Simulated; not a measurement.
System: BeTe, space group P6_3/mmc (No. 194), 4 atoms in the cell, relaxed with r2SCAN.

```xyz
4
Lattice="4.0309 0.0000 0.0000 -2.0154 3.4908 0.0000 0.0000 0.0000 8.1440" Properties=species:S:1:pos:R:3 pbc="T T T"
Be    0.0000    2.3272    2.0360
Be    2.0154    1.1636    6.1080
Te    2.0154    1.1636    2.0360
Te    0.0000    2.3272    6.1080
```

Method: PBE, built-in PAW set, no spin polarisation, no spin-orbit coupling, 12×12×4 k mesh, 420 eV cutoff, Fermi-Dirac smearing of 0.02 eV.

What will the density of states look like?

There is a gap; over the k points computed it is 2.55 eV (indirect; the smallest direct gap on the k mesh is 2.77 eV). Within the window shown, the tallest peak of the filled states lies 2.0 eV under the valence-band top, at about 3.5 states per eV and cell.

Spin-orbit coupling is left out, which matters for Te. LDA, GGA and most meta-GGA functionals understate gaps. The usual form of BeTe is zincblende.

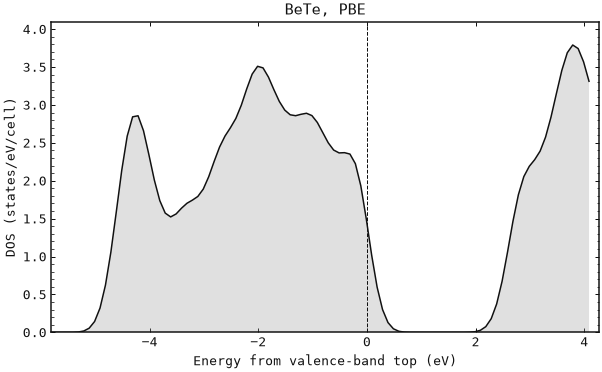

Density of states. Energies are counted from the top of the valence band. The DOS curve is built from the levels of the k mesh with Gaussians 0.55 eV wide, which also blur the band edges; ripples of that width can come from the mesh.

Time and hardware: the PBE band structure behind this (4 atoms in its input) needed 11 s of wall time on 2 threads of AMD EPYC (Zen 3). Command: `dft run input.yaml --threads 2 --pin off --max-ram 2211MiB --backend cpu --events-out ev --progress --plain --runs-dir out`. The host was shared, and the program was a development build.
